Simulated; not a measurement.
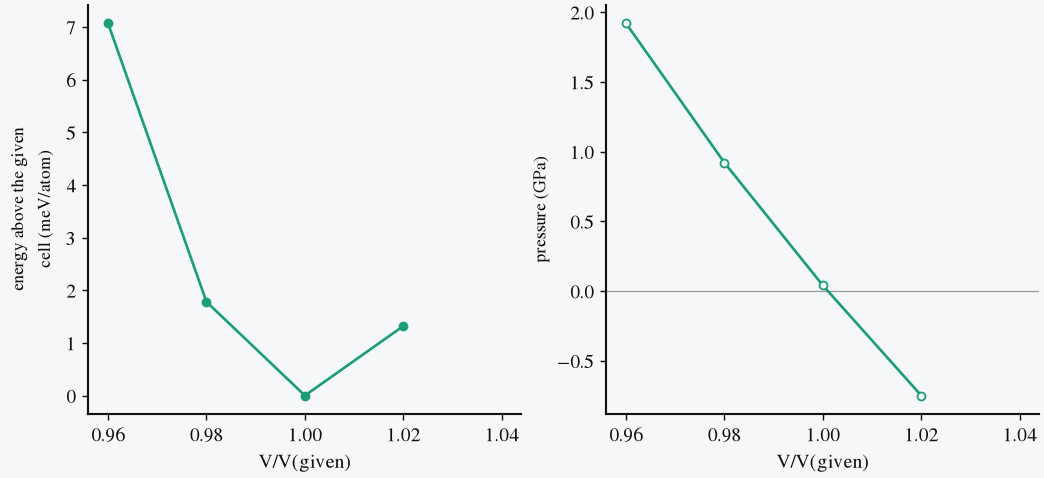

The picture above shows the energy above the given cell and pressure against V/V(given) for CdTe, space group Fm-3m (No. 225) (cell built by us, not taken from a database).

The given structure:
```cif
data_structure
_symmetry_space_group_name_H-M 'P 1'
_symmetry_Int_Tables_number 1
_cell_length_a 4.3778
_cell_length_b 4.3778
_cell_length_c 4.3778
_cell_angle_alpha 60.000
_cell_angle_beta 60.000
_cell_angle_gamma 60.000
_cell_volume 59.33
loop_
_atom_site_label
_atom_site_type_symbol
_atom_site_fract_x
_atom_site_fract_y
_atom_site_fract_z
_atom_site_occupancy
Cd1 Cd 0.50000 0.50000 0.50000 1
Te1 Te 0.00000 0.00000 0.00000 1
```

Calculation: plane-wave density functional theory, PAW datasets, Gaussian smearing 0.05 eV: equation of state, the given zero-pressure cell scaled in volume with shape and atoms relaxed (as far as symmetry leaves them free). Level: revPBE, no spin polarisation. The state reached is without moments.

exact exchange fraction 0; fraction rule fixed; exchange screening 0 1/Å; wave cutoff 420 eV; k mesh 6×6×6.

V(given) is 29.66 Å³/atom.

The point at V/V(given) 1.04 is left out of the plot. What does the calculation give there?

```tsv
V/V(given)	energy above the given cell (meV/atom)	pressure (GPa)
1.04	5.31	-1.39
```

Note: no spin-orbit coupling, which matters for these elements.

Run times: 5 of the runs behind this (revPBE single point; inputs of 2 atoms) needed 0.57 to 0.62 s of wall time each (median 0.57 s), on 4 threads of Arm Neoverse V1. Launch command: `dft run input.yaml --threads 4 --pin off --max-ram 8192MiB --backend cpu --events-out ev --progress --plain --runs-dir out`. The hosts were shared, and the program was a development build.
